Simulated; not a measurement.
## Two runs on AuBr

System: AuBr (8 atoms in the cell).
Method of run A: DFT, r2SCAN, plane waves, PAW, Ueff = 3 eV on Au d, no spin polarisation.

The structure is a generated one, with these elements put on the sites of a known structure type; it need not be a known phase. Text and figures count atoms from 1; the logs count them from 0 in places.

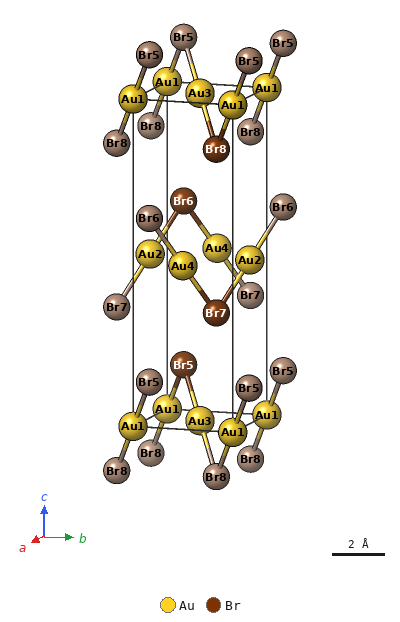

Fig. 1: The structure (ball-and-stick view of the cell of the calculation, seen slightly off an axis; neighbours outside the cell are drawn fainter; atoms are numbered from 1 in the order of the input). Near neighbours in the crystal (not all of them lie inside the picture): Au has 2 Br at 2.46 Å; Br has 2 Au at 2.46 Å.

## Input, run A
```yaml
crystal:
  lattice:
    - [4.113218, 0.0, 0.0]
    - [0.0, 4.113218, 0.0]
    - [0.0, 0.0, 12.982639]
  atoms:
    - { symbol: Au, position: [0.0, 0.0, 0.0] }
    - { symbol: Au, position: [0.5, 0.0, 0.5] }
    - { symbol: Au, position: [0.5, 0.5, 0.0] }
    - { symbol: Au, position: [0.0, 0.5, 0.5] }
    - { symbol: Br, position: [0.25, 0.25, 0.153] }
    - { symbol: Br, position: [0.25, 0.25, 0.653] }
    - { symbol: Br, position: [0.75, 0.75, 0.347] }
    - { symbol: Br, position: [0.75, 0.75, 0.847] }
  symmetry: { tolerance: 0.0003 }
kpoints:
  mp_grid: { grid: [5, 5, 2], shift: [0, 0, 0] }
magnetization:
  spin_polarized: false
scf:
  occupations: { method: gaussian, width: 0.0191 }
hamiltonian:
  pseudopotentials: { kind: paw }
  xc: r2scan
  hubbard: { sites: [{ species: Au, l: d, u_eff: 3.0 }], double_counting: amf }
basis:
  ecutwfc: 500
output:
  forces: true
  stress: true
  eigenvalues: true
```

Command:
```bash
dft run input.yaml --threads 1 --pin off --max-ram 2560MiB --backend cpu --events-out ev --progress --plain --runs-dir out
```

Hardware: 1 thread of Intel Xeon (Sapphire Rapids), 64 GiB of memory available, shared host.

## Output, shortened to warnings, some set-up lines, iterations and results (run A)
```
Basis set: ecut = 500 eV, 5583 PW (Γ), exchange–correlation on 120×120×384 points (64 copies of the dense FFT grid, shifted against one another)
Symmetry: 16 space group operations
k-points: 12 of 50
Initial density: superposition of atomic densities (chi_scale 0.1, normalization cell, long waves of neutral atoms under a Hubbard term (reshape's long-wave potential 0.13 eV rms, cloud 2.56 Å wide))
[...]
SCF iter   1: F=—  HF=-63826.817429 eV  |F-HF|=—  |Δ(HF+E_count)|=         —  Δρ=2.51e-2  dr2=1.12e0  dr2_τ=7.20e-2  ethr=1.06e-3  ⟨swp⟩=1.6  Hψ=4089  notcnv=0
SCF iter   2: F=—  HF=-63826.821429 eV  |F-HF|=—  |Δ(HF+E_count)|=   4.00e-3  Δρ=1.41e-2  dr2=3.58e-1  dr2_τ=1.21e-2  ethr=1.06e-3  ⟨swp⟩=2.2  Hψ=998  notcnv=0  defer=1
SCF iter   3: F=—  HF=-63826.807444 eV  |F-HF|=—  |Δ(HF+E_count)|=   1.40e-2  Δρ=1.56e-3  dr2=9.11e-3  dr2_τ=7.69e-4  ethr=3.44e-4  ⟨swp⟩=3.2  Hψ=1404  notcnv=0  defer=30
SCF iter   4: F=—  HF=-63826.809427 eV  |F-HF|=—  |Δ(HF+E_count)|=   1.98e-3  Δρ=6.98e-4  dr2=1.48e-3  dr2_τ=1.99e-4  ethr=8.76e-6  ⟨swp⟩=2.0  Hψ=1211  notcnv=0  defer=63
SCF iter   5: F=—  HF=-63826.809791 eV  |F-HF|=—  |Δ(HF+E_count)|=   3.64e-4  Δρ=2.63e-4  dr2=1.95e-4  dr2_τ=3.46e-5  ethr=1.43e-6  ⟨swp⟩=2.2  Hψ=1142  notcnv=0  defer=63
SCF iter   6: F=—  HF=-63826.809790 eV  |F-HF|=—  |Δ(HF+E_count)|=   8.81e-7  Δρ=6.93e-5  dr2=8.49e-6  dr2_τ=1.13e-6  ethr=1.88e-7  ⟨swp⟩=2.0  Hψ=1264  notcnv=0  defer=63
SCF iter   7: F=—  HF=-63826.809841 eV  |F-HF|=—  |Δ(HF+E_count)|=   5.14e-5  Δρ=1.09e-5  dr2=2.52e-7  dr2_τ=1.65e-8  ethr=8.16e-9  ⟨swp⟩=2.0  Hψ=1125  notcnv=0  defer=63
SCF iter   8: F=-63826.809842 eV  HF=-63826.809842 eV  |F-HF|=6.59e-9  |Δ(HF+E_count)|=   3.69e-7  Δρ=2.07e-6  dr2=8.11e-9  dr2_τ=8.74e-10  ethr=9.62e-11  ⟨swp⟩=12.0  Hψ=3712 …
SCF 1 converged in 8 iterations: F = -63826.809842 eV  dr2 = 8.11e-9
SCF converged after 8 iterations
Free energy (F): -63826.809842 eV
Harris-Foulkes:  -63826.809842 eV  (|F-HF|=6.59e-9)
Internal energy: -63826.809842 eV  (E = F + TS)
E sigma→0 (E₀):  -63826.809842 eV
Fermi energy:    8.261549 eV
--- Per-component energies (eV) ---
  E_band       = -1840.193486
  E_kinetic    = 2958.565236
  E_local      = -16054.993192  (includes V_loc(G=0)·N_el)
  E_nonlocal   = 586.218642
  E_hartree    = 6895.680720
  E_xc         = -1870.225028
  E_vxc        = -1679.238643  (∫ρ·V_xc dr)
  E_hubbard    = -0.093100  (on-site DFT+U / exact-exchange correction)
  E_vhub       = -0.186199  (the Hubbard potential's part of the band-sum identity)
  E_paw        = -48009.448561  (= ΣΔE_a)
  E_vpaw       = -1549.240402  (= ΣTr[D̂ρ^β])
  E_aug_tail   = 0.002993  (compensation charges beyond the density's cutoff)
  E_vtau       = 107.324874  (kinetic-family band-sum trace: ∫τ·v_τ [+ j·A + Jᵃ·Aᵃ] dr)
  E_ewald      = -8331.179481
  E_core_change = -1.338070  (= ΣΔE_core)
  E_smearing   = -0.000000  (= −TS)
  E_closure    = 0.000000  (closes the sum)
  Σ components = -63826.809842   (vs F -63826.809842, Δ=0.00e0)
DFT+U double counting: amf (around mean field; hamiltonian.hubbard.double_counting)
--- Forces (eV/Å), atoms counted from 1 ---
  atom   1  Au     0.00000000    -0.00000000    -0.00000000
  atom   2  Au     0.00000000    -0.00000000     0.00000000
  atom   3  Au     0.00000000    -0.00000000     0.00000000
  atom   4  Au     0.00000000    -0.00000000    -0.00000000
  atom   5  Br    -0.00000000     0.00000000     0.34297444
  atom   6  Br    -0.00000000     0.00000000     0.34297444
  atom   7  Br     0.00000000     0.00000000    -0.34297444
  atom   8  Br     0.00000000     0.00000000    -0.34297444
  max |Σ_I F_I| component: 1.11e-16 eV/Å
--- Stress (GPa, compression-positive) ---
        2.265910       0.000000      -0.000000
        0.000000       2.265910       0.000000
       -0.000000       0.000000       2.468903
  P = ⅓ Tr σ = 2.3336 GPa (23.336 kbar)
Occupation matrices written to [file]
```

The input of run B differs as follows (lines with − go, lines with + come):
```diff
-  hubbard: { sites: [{ species: Au, l: d, u_eff: 3.0 }], double_counting: amf }
```

Predict how the results change.

The total energies belong to different models, so their difference says nothing on which is more stable or more accurate. The largest force goes from 0.343 to 0.371 eV/Å. The SCF takes 7 iterations against 8. The two runs start from different initial densities, which also moves the count.

## Output, shortened to warnings, some set-up lines, iterations and results (run B)
```
Basis set: ecut = 500 eV, 5583 PW (Γ), exchange–correlation on 120×120×384 points (64 copies of the dense FFT grid, shifted against one another)
Symmetry: 16 space group operations
k-points: 12 of 50
Initial density: superposition of atomic densities (neutral atoms: chi_scale 0, normalization atom), corrected by the library's trained network
[...]
SCF iter   1: F=—  HF=-63826.736628 eV  |F-HF|=—  |Δ(HF+E_count)|=         —  Δρ=9.04e-3  dr2=1.77e-1  dr2_τ=7.29e-2  ethr=1.77e-3  ⟨swp⟩=7.7  Hψ=3266  notcnv=0
SCF iter   2: F=—  HF=-63826.718581 eV  |F-HF|=—  |Δ(HF+E_count)|=   1.80e-2  Δρ=2.99e-3  dr2=1.39e-2  dr2_τ=6.75e-3  ethr=1.70e-4  ⟨swp⟩=2.3  Hψ=1270  notcnv=0  defer=63
SCF iter   3: F=—  HF=-63826.721212 eV  |F-HF|=—  |Δ(HF+E_count)|=   2.63e-3  Δρ=1.41e-3  dr2=3.84e-3  dr2_τ=2.13e-4  ethr=1.33e-5  ⟨swp⟩=2.1  Hψ=1158  notcnv=0  defer=27
SCF iter   4: F=—  HF=-63826.721476 eV  |F-HF|=—  |Δ(HF+E_count)|=   2.64e-4  Δρ=2.28e-4  dr2=8.89e-5  dr2_τ=1.30e-5  ethr=3.69e-6  ⟨swp⟩=2.0  Hψ=1118  notcnv=0  defer=27
SCF iter   5: F=—  HF=-63826.721557 eV  |F-HF|=—  |Δ(HF+E_count)|=   8.12e-5  Δρ=5.41e-5  dr2=1.33e-5  dr2_τ=1.23e-6  ethr=8.55e-8  ⟨swp⟩=2.0  Hψ=1122  notcnv=0  defer=27
SCF iter   6: F=—  HF=-63826.721558 eV  |F-HF|=—  |Δ(HF+E_count)|=   1.24e-6  Δρ=1.66e-5  dr2=6.86e-7  dr2_τ=4.67e-8  ethr=1.27e-8  ⟨swp⟩=2.0  Hψ=1043  notcnv=0  defer=27
SCF iter   7: F=-63826.721558 eV  HF=-63826.721558 eV  |F-HF|=3.62e-9  |Δ(HF+E_count)|=   1.82e-7  Δρ=3.51e-6  dr2=4.49e-8  dr2_τ=2.45e-9  ethr=9.62e-11  ⟨swp⟩=10.0  Hψ=3306  …
SCF 1 converged in 7 iterations: F = -63826.721558 eV  dr2 = 4.49e-8
SCF converged after 7 iterations
Free energy (F): -63826.721558 eV
Harris-Foulkes:  -63826.721558 eV  (|F-HF|=3.62e-9)
Internal energy: -63826.721558 eV  (E = F + TS)
E sigma→0 (E₀):  -63826.721558 eV
Fermi energy:    8.205419 eV
--- Per-component energies (eV) ---
  E_band       = -1838.407745
  E_kinetic    = 2959.005280
  E_local      = -16057.152935  (includes V_loc(G=0)·N_el)
  E_nonlocal   = 586.487304
  E_hartree    = 6897.356442
  E_xc         = -1870.190101
  E_vxc        = -1679.220653  (∫ρ·V_xc dr)
  E_paw        = -48009.712991  (= ΣΔE_a)
  E_vpaw       = -1549.606174  (= ΣTr[D̂ρ^β])
  E_aug_tail   = 0.002994  (compensation charges beyond the density's cutoff)
  E_vtau       = 107.336915  (kinetic-family band-sum trace: ∫τ·v_τ [+ j·A + Jᵃ·Aᵃ] dr)
  E_ewald      = -8331.179481
  E_core_change = -1.338070  (= ΣΔE_core)
  E_smearing   = -0.000000  (= −TS)
  E_closure    = 0.000000  (closes the sum)
  Σ components = -63826.721558   (vs F -63826.721558, Δ=0.00e0)
--- Forces (eV/Å), atoms counted from 1 ---
  atom   1  Au     0.00000000    -0.00000000    -0.00000000
  atom   2  Au     0.00000000    -0.00000000     0.00000000
  atom   3  Au     0.00000000    -0.00000000     0.00000000
  atom   4  Au     0.00000000    -0.00000000    -0.00000000
  atom   5  Br    -0.00000000     0.00000000     0.37126110
  atom   6  Br     0.00000000     0.00000000     0.37126110
  atom   7  Br    -0.00000000     0.00000000    -0.37126110
  atom   8  Br     0.00000000     0.00000000    -0.37126110
  max |Σ_I F_I| component: 5.55e-17 eV/Å
--- Stress (GPa, compression-positive) ---
        2.271651       0.000000      -0.000000
        0.000000       2.271651       0.000000
       -0.000000      -0.000000       2.632515
  P = ⅓ Tr σ = 2.3919 GPa (23.919 kbar)
```

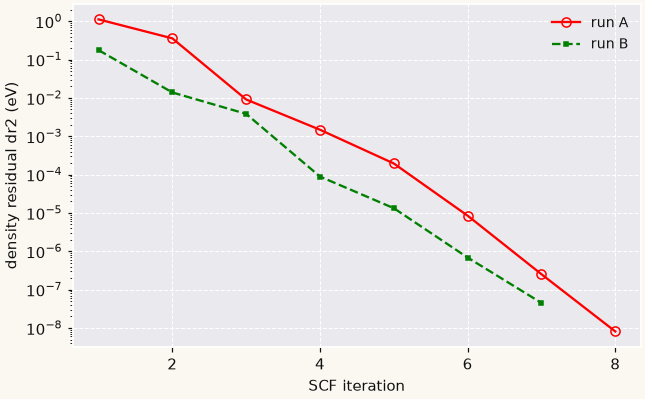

Fig. 2: Convergence of the two runs: density residual dr2 against the SCF iteration. Run A takes 8 iterations in all, and run B takes 7.

## The two runs side by side

| quantity | run A | run B |
| --- | --- | --- |
| outcome | converged | converged |
| free energy per atom (eV) | −7978.3512 | −7978.3402 |
| gap on the mesh (eV) | 1.84 | 1.86 |
| pressure (GPa) | 2.33 | 2.39 |
| largest force (eV/Å) | 0.343 | 0.371 |
| SCF iterations | 8 | 7 |
| irreducible k-points | 12 | 12 |
| plane waves at Γ | 5583 | 5583 |
| wall time (shared host) | 16 s | 12 s |

For both runs: Spin–orbit coupling is left out, which matters for Au.
